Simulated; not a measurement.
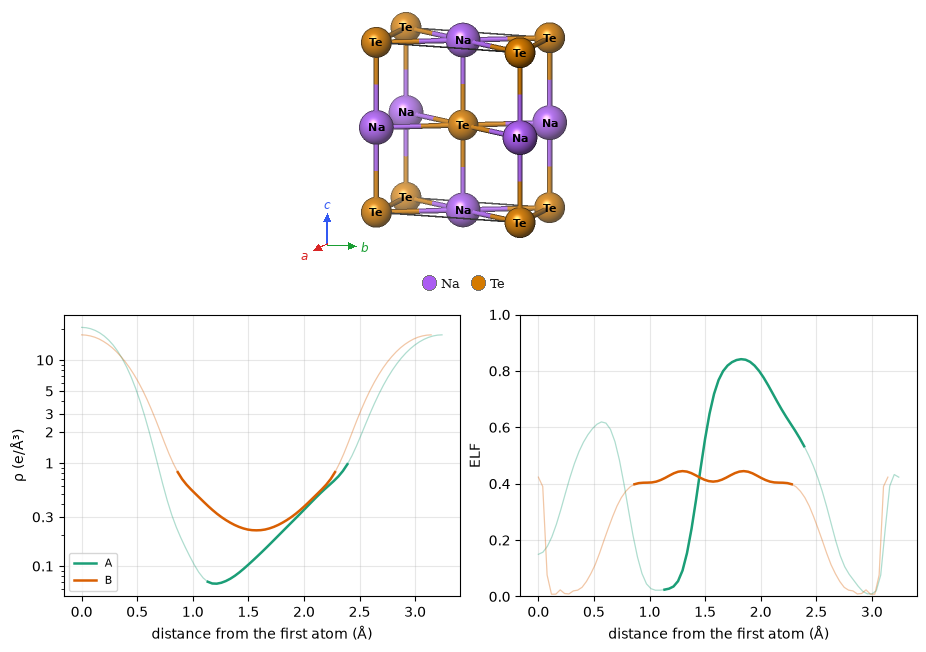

*NaTe. Valence pseudo-density and ELF along straight lines between neighbouring atoms. Thin, pale parts lie inside the atomic spheres. The structure is drawn too.*

Space group Immm; a structure generated by program, which may or may not match a known phase; computed without spin polarisation.

Theory: DFT PBE, scalar-relativistic, plane waves, PAW.

The density is the valence pseudo-density of a PAW calculation; it isn't the true density close to the nuclei.

Which curve belongs to which contact (Na–Te and Te–Te)? The first atom named is at distance zero.

Curve A: Na–Te (3.24 Å): ρ at the midpoint is about 0.14 e/Å³, with its minimum of 0.07 e/Å³ about 1.2 Å from Na; the ELF peaks at about 0.85 in the valence shell of Te, 1.4 Å from its nucleus, and is about 0.75 at the midpoint. Curve B: Te–Te (3.14 Å): ρ at the midpoint is about 0.22 e/Å³; the ELF is about 0.40 at the midpoint.

Run time: the PBE cell relaxation behind this (2 atoms in its input) needed 50 s of wall time on one thread of Arm Neoverse V1, with a peak memory of 0.45 GiB. The host was shared with other jobs. The program was a development build.
